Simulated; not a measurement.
System: YF₃.

Input

```
crystal:
  lattice:
    - [2.1331939479, -5.7597611559, 0.0]
    - [2.1331939479, 5.7597611559, 0.0]
    - [-2.0877334769, 0.0, 6.0131393762]
  atoms:
    - { symbol: "Y", position: [0.996133984, 0.003866016, 0.0] }
    - { symbol: "Y", position: [0.7455848788, 0.2544151212, 0.5] }
    - { symbol: F, position: [0.5415970857, 0.4584029143, 0.0] }
    - { symbol: F, position: [0.9466511631, 0.237546173, 0.7960244553] }
    - { symbol: F, position: [0.3078876635, 0.0987725207, 0.2965357539] }
    - { symbol: F, position: [0.9012274793, 0.6921123365, 0.7034642461] }
    - { symbol: F, position: [0.762453827, 0.0533488369, 0.2039755447] }
    - { symbol: F, position: [0.291884791, 0.708115209, 0.5] }
basis:
  ecutwfc: 420
kpoints:
  mp_grid: { grid: [6, 6, 4] }
hamiltonian:
  xc: pbe
scf:
  occupations: { method: gaussian, width: 0.02 }
output:
  forces: true
  stress: true
  eigenvalues: true
  write_density: true
  write_potential: true
  elf: true
  volumetric_format: npy
relax:
  adjacent_minimum: "off"
  f_tol: 0.01
  max_steps: 80
  cell: { stress_tol: 0.05 }
```

Run with:

```sh
dft run input.yaml --threads 4 --pin off --max-ram 8192MiB --backend cpu --events-out ev --progress --plain --runs-dir out
```

Below, planes, directions and counts refer to the conventional cell (a = 4.23 Å, b = 12.14 Å, c = 11.23 Å, α = 90.00°, β = 90.00°, γ = 90.00°).

The fields are those of the run's last geometry, not of the input's.

Space group Fdd2; a structure generated by program, which may or may not match a known phase; changed on purpose from its base cell (the structure that the rattled cell fell into).

Method: DFT PBE, scalar-relativistic, plane waves, PAW.

Q: What can the converged valence pseudo-density and electron localisation function tell about the bonding?

A: Y–F (2.20 Å): ρ is about 0.46 e/Å³ halfway; the ELF is about 0.15 at the midpoint: an ionic contact with no shared pair.

Q: Does the calculation give a band gap?

A: It is gapped, with a Kohn–Sham gap of 6.8 eV at the computed k-points (the band edges may lie off the mesh, which would make the gap smaller).

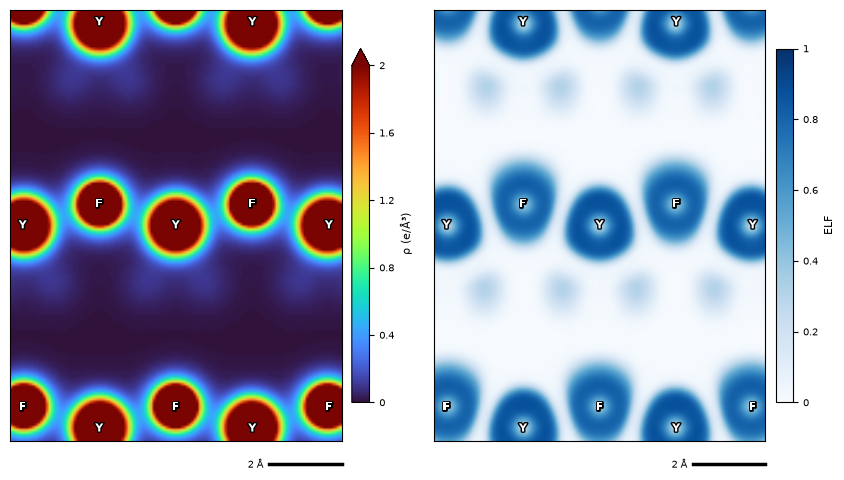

Computed valence pseudo-density and electron localisation function on the (010) plane of the conventional cell, in this order. 

Run time: the PBE cell relaxation behind this (8 atoms in its input) took 70 s (wall time) on 4 threads of Arm Neoverse V2, with a peak memory of 0.58 GiB. The host was shared, so the time is rough. The program was a development build.
